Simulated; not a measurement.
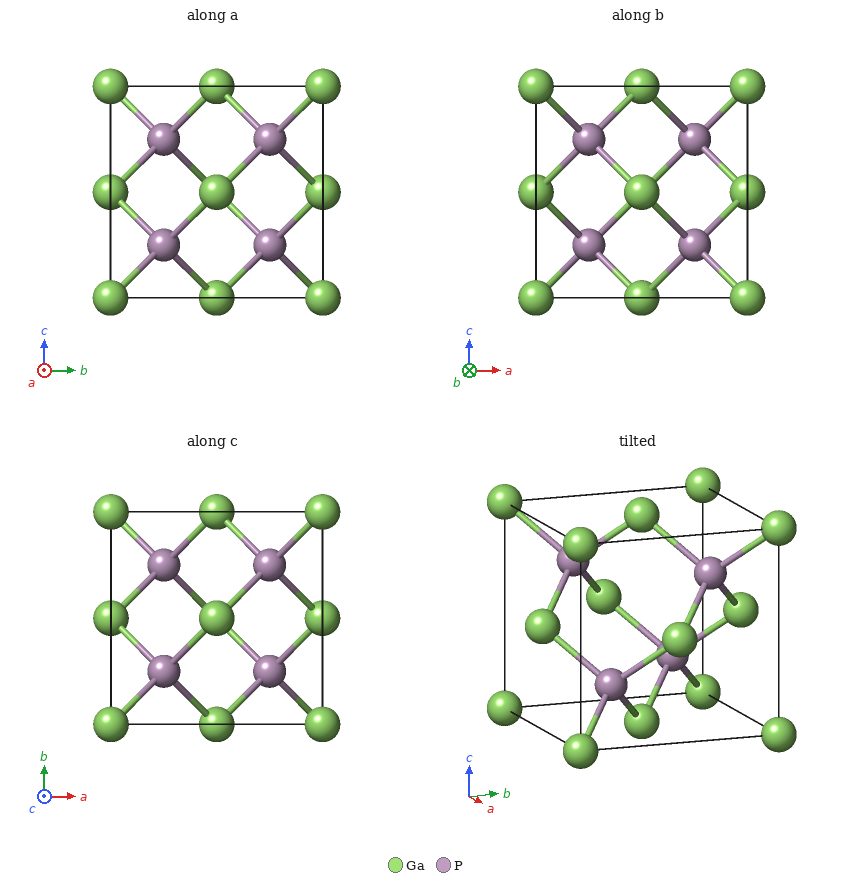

Drawn in the ball-and-stick manner and seen along the a axis, along the b axis, along the c axis and slightly off an axis. The wireframe shows the drawn cell (a repeat of the simulation cell).

Lattice parameters: a = 5.425 Å, b = 5.451 Å, c = 5.425 Å, α = 90.00°, β = 90.00°, γ = 90.00°. Put a along x and b in the xy plane.

Question: From the views, write a POSCAR file.

Answer:
```
Ga P
1.0
     5.425    0.000    0.000
     0.000    5.451    0.000
     0.000    0.000    5.425
Ga P
4 4
Direct
  0.0000 0.0000 0.0000
  0.5000 0.0000 0.5000
  0.5000 0.5000 0.0000
  0.0000 0.5000 0.5000
  0.7500 0.2500 0.2500
  0.2500 0.2500 0.7500
  0.2500 0.7500 0.2500
  0.7500 0.7500 0.7500
```

Origin of the cell: a structure type filled with these elements by a generator (whether the compound takes this form wasn't checked). The cell was then strained or its atoms displaced on purpose. It was the input of a calculation with the program.

The PBE single point behind this (2 atoms in its input) took 2.4 s of wall time on 4 threads of Arm Neoverse N1. The command was `dft run input.yaml --threads 4 --pin off --max-ram 3686MiB --backend cpu --events-out ev --progress --plain --runs-dir out`. The host was shared, and the program was a development build.
